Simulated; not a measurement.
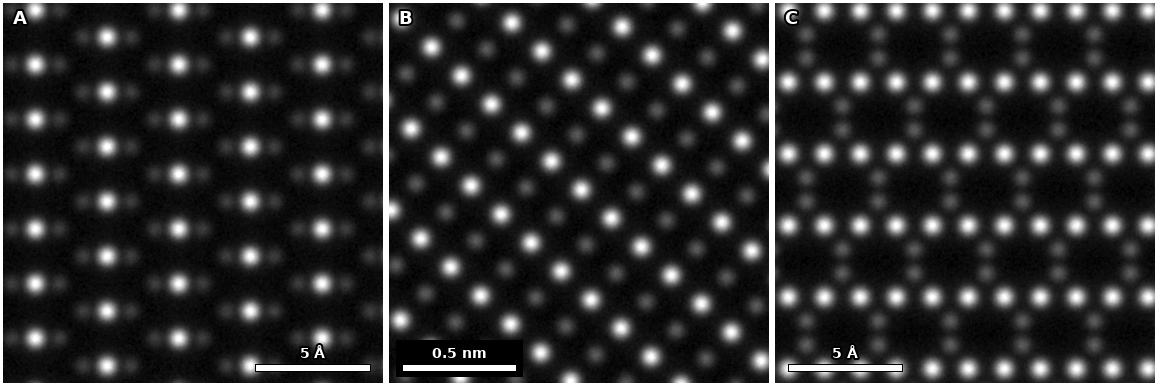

Three views of ZrP (P6_3/mmc, No. 194) along different zone axes. Simulated incoherent Z contrast: every atom adds Z^1.7 spread by a probe of 0.55 Å full width; channelling and multiple scattering are left out. The probe carries 15 % of its weight in a tail 2.5 times as wide. The display is stretched by a gamma of 0.65; percentages refer to the linear signal. Shot noise was added. Structure used: the end point of a relaxation with DFT PBE, scalar-relativistic, plane waves, PAW; the starting structure was generated, so it need not be a known form of this composition.

```
Zr P
1.0
     3.68477    0.00000    0.00000
    -1.84239    3.19110    0.00000
     0.00000    0.00000    6.50810
Zr P
2 2
Direct
  0.00000 0.00000 0.00000
  0.00000 0.00000 0.50000
  0.33333 0.66667 0.25000
  0.66667 0.33333 0.75000
```

> Match the panels to the zone axes [101], [201] and [210].

A is [201]: projected cell 2.44 × 3.42 Å, 111°, plane group c2mm. B is [210]: projected cell 1.84 × 3.25 Å, 90°, plane group p2mm. C is [101]: projected cell 3.21 × 3.57 Å, 117°, plane group c2mm.

Time and hardware: the PBE cell relaxation behind this (4 atoms in its input) took 54 s (wall time) on one thread of Arm Neoverse V1, with a peak memory of 0.42 GiB. Command: `dft run input.yaml --threads 1 --pin off --max-ram 2560MiB --backend cpu --events-out ev --progress --plain --runs-dir out`. The host was shared, so the time is rough. The program was a development build.
